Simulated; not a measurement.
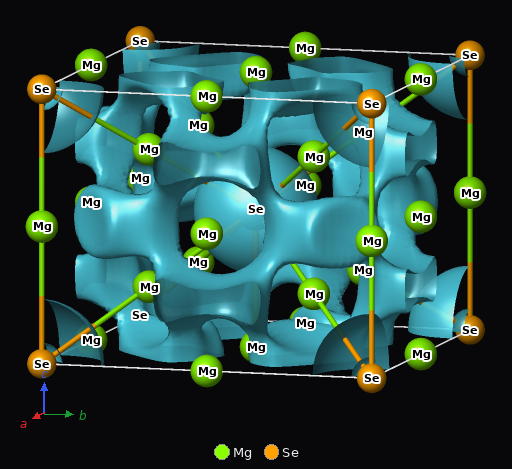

*Mg₇Se. Isosurface of the electron localisation function at 0.55 (cyan), seen slightly off an axis. Core shells and regions of very low density are left out. Sticks mark near contacts.*

Space group I4/mmm; a generated structure, not necessarily the stable one.

These are results of DFT PBE, scalar-relativistic, plane waves, PAW, not measurements.

**Identify the bonds, lone pairs and shells in this picture.**

At this value the surface marks out two regions wrapped around Se (the valence shell of each) and one network that runs through the whole crystal, counted in one cell of 16 atoms. Regions shared between cells count once.

Values along some short contacts:
Mg–Se (3.10 Å): the ELF is about 0.45 at the midpoint.

**Does the calculation give a band gap?**

It is gapless in this calculation (a metal or semimetal).

The PBE cell relaxation behind this (8 atoms in its input) took 21 s of wall time on one thread of Intel Xeon 6975P-C (Granite Rapids), with a peak memory of 0.56 GiB. The host was shared, so the time is rough. The program was a development build.
